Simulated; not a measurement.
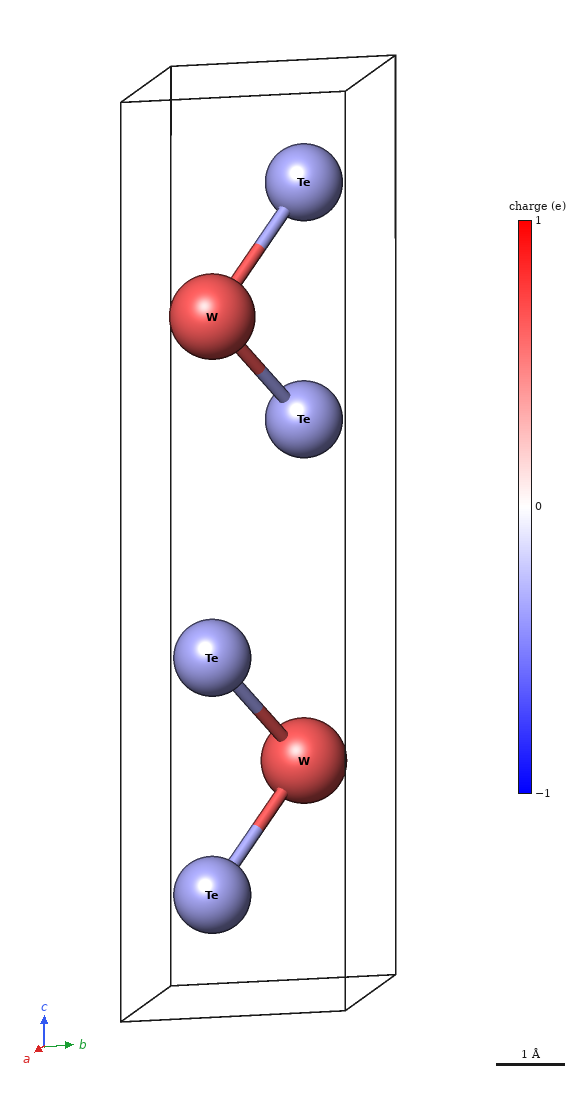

A ball-and-stick picture of a crystal structure, seen slightly off an axis. The simulation cell is outlined; an atom on or near a face, edge or corner is repeated at each equivalent position. The atoms of this Te₂W cell are coloured by their Bader charge.

Calculation details: unnamed code, DFT, PAW plane waves, PBE; a 420 eV plane-wave basis, k-grid 8×8×2, Fermi-Dirac smearing of 0.015 eV, no spin polarisation.

**Who donates electrons here and who accepts them?**

Most positive: W; most negative: Te. Charges: about Te -0.3 e; W +0.6 e.

About the cell: it is a generated cell, made by putting these elements into a known structure type (the compound may or may not exist in this form), and it is unrelaxed. It was run through an electronic-structure code as a DFT input.

At this level of theory the cell isn't at rest (compressed, at 8 GPa and force components up to 0.9 eV/Å), so its distances can differ from those at equilibrium, the more so the softer the solid.

Time and hardware: the run behind this (6 atoms in its input) needed 55 s of wall time on one thread (processor not recorded). The program was a development build.
